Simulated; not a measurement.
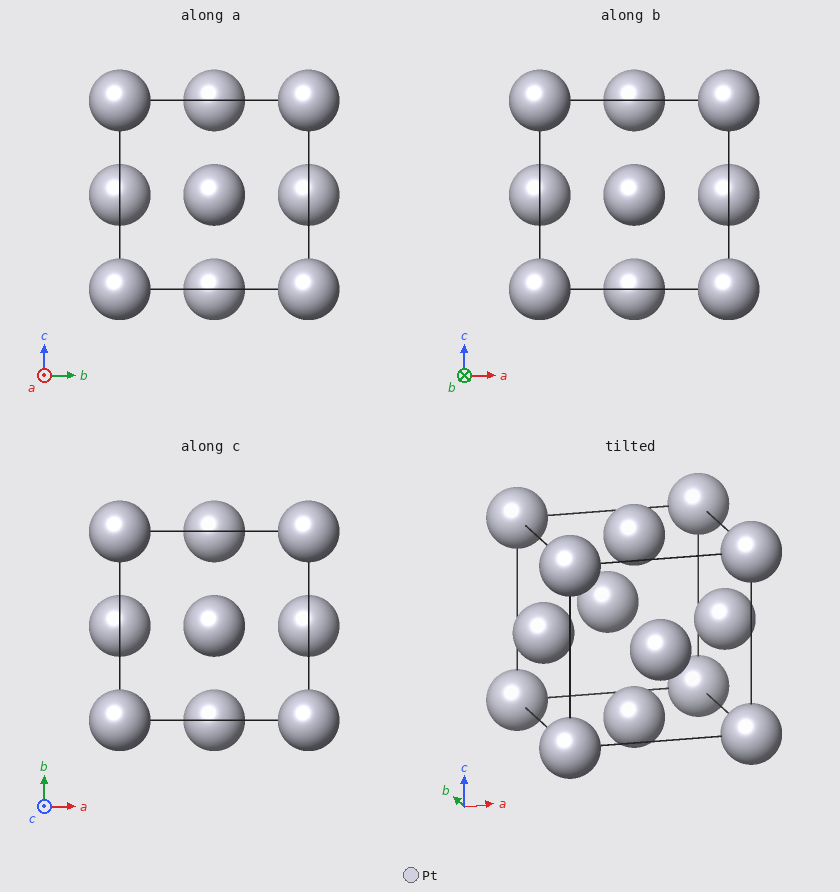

We look at a spheres-only model of the crystal along the a axis, along the b axis, along the c axis and slightly off an axis. Thin lines show the conventional unit cell, with boundary atoms drawn in all their periodic places.

Lattice parameters: a = 3.940 Å, b = 3.940 Å, c = 3.940 Å, α = 90.00°, β = 90.00°, γ = 90.00°. Put a along x and b in the xy plane.

Reconstruct the structure as a POSCAR file.

Answer.
```
Pt
1.0
     3.940    0.000    0.000
     0.000    3.940    0.000
     0.000    0.000    3.940
Pt
4
Direct
  0.0000 0.0000 0.0000
  0.0000 0.5000 0.5000
  0.5000 0.0000 0.5000
  0.5000 0.5000 0.0000
```

The structure comes from a structure type filled with this element by a generator (whether the element takes this form wasn't checked). Relaxation method: DFT r2SCAN, scalar-relativistic, plane waves, PAW.

Time and hardware: the r2SCAN cell relaxation behind this took 85 s (wall time) on one thread (processor not recorded). The program was a development build.
